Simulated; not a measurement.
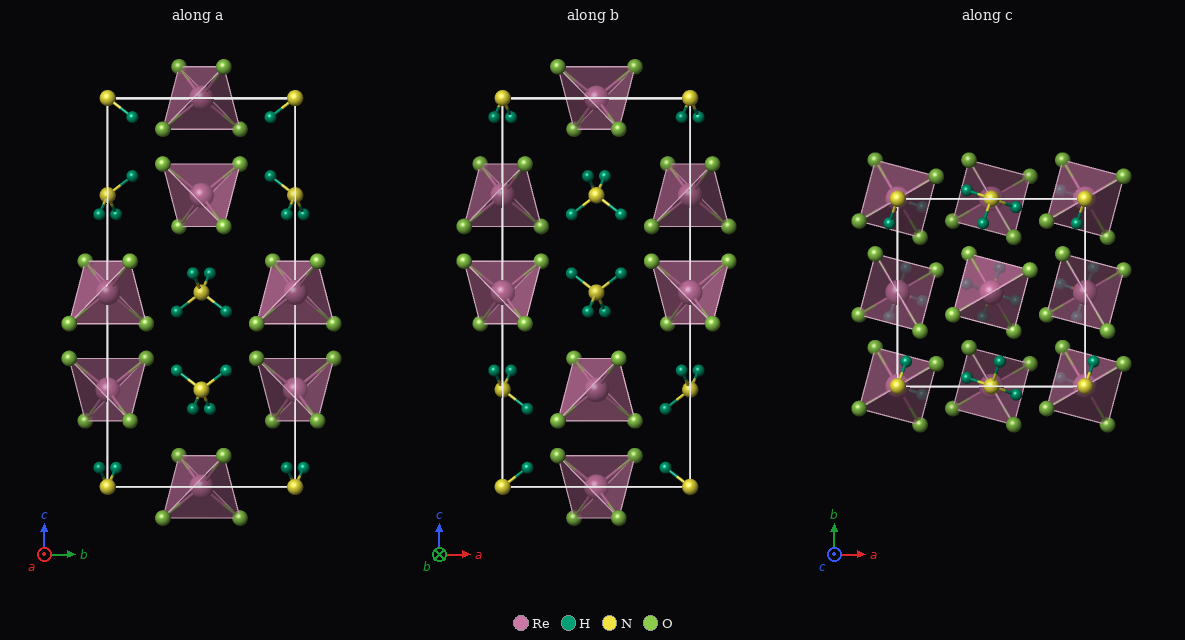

Figure: polyhedral view along the a axis, along the b axis and along the c axis. The edges of the conventional unit cell are marked. Some atoms of the next cells are drawn as well.

The composition is ReH₄NO₄.

Question: To which atoms is each N bonded?

Answer: Four H in a tetrahedral arrangement.

Question: How many neighbours does Re have, and of what kind?

Answer: Each Re has four O in a tetrahedral arrangement.

Question: Describe the bonded network.

Answer: The bonds build separate ReO4 and H4N groups.

Question: What shapes are drawn, and how do they link up?

Answer: The polyhedra are ReO4 tetrahedra; they share no atoms with one another.

The initial geometry was a measured structure from the Crystallography Open Database. Earlier steps of the study may have refined or changed the cell and positions. An electronic-structure calculation with the program was run on it.

The run behind this (20 atoms in its input) took 51 s (wall time) on one thread of Arm Neoverse V2. The host was shared, so the time is rough. The program was a development build.
